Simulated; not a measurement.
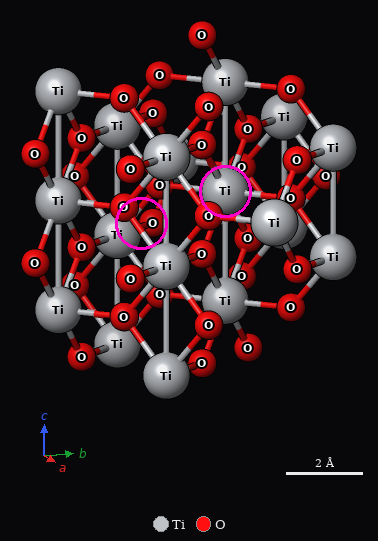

Perfect TiO₂. A ball-and-stick model of the atoms within 5.0 Å of one point, seen slightly off an axis.

All numbers below come from an electronic-structure code, DFT, PBEsol, PAW, plane waves. Set-up: plane-wave cutoff 420 eV; k-point mesh 1 × 1 × 1; mesh shifted by (0.25, 0.25, 0.25); collinear spin. Fermi-Dirac smearing of 0.01 eV. A uniform background neutralises the charged cell. The axes drawn are those of the host's conventional cell.

A titanium atom is replaced by oxygen and an extra titanium atom is put between the host's atoms (an interstitial), the two sites 2.4 Å apart at the ringed places, in charge state +1. The supercell has 72 sites, and the atoms are relaxed at the host's cell.

How do the neighbours respond?

In the host the Ti atom has 6 O at 1.94 to 1.98 Å; the O atom ends with 1 O at 1.34 Å. The Ti atom starts at a place that has, in the undisturbed host, about 4 O at 1.82 Å around it and ends with 6 O at 1.79 to 2.14 Å. Of the host's atoms, an oxygen atom moves furthest from its site, by 0.69 Å. The O atom itself moves about 1.89 Å from where it was put, the exact value depending on how a shift of the host is counted. The Ti atom itself moves about 2.34 Å from where it was put, the exact value depending on how a shift of the host is counted. The cell's net moment is 1.00 μB.

The relaxed defect, seen from the same direction:

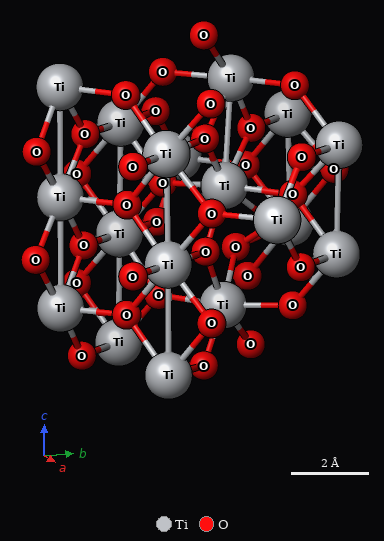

Limits of the set-up: the cell is charged, on a uniform background, and energies carry no finite-size correction.

Cost: the PBEsol relaxation behind this (73 atoms in its input) took 32 s (wall time) on one NVIDIA GB200 GPU, with 8 threads of Arm Neoverse V2. The command was `dft run in.yaml --threads 8 --pin off --max-ram 118750MiB --runs-dir r --events-out ev --progress --plain --backend cuda --devices 0, --max-vram 170GiB`. The machine was shared with other jobs. The program was a development build.
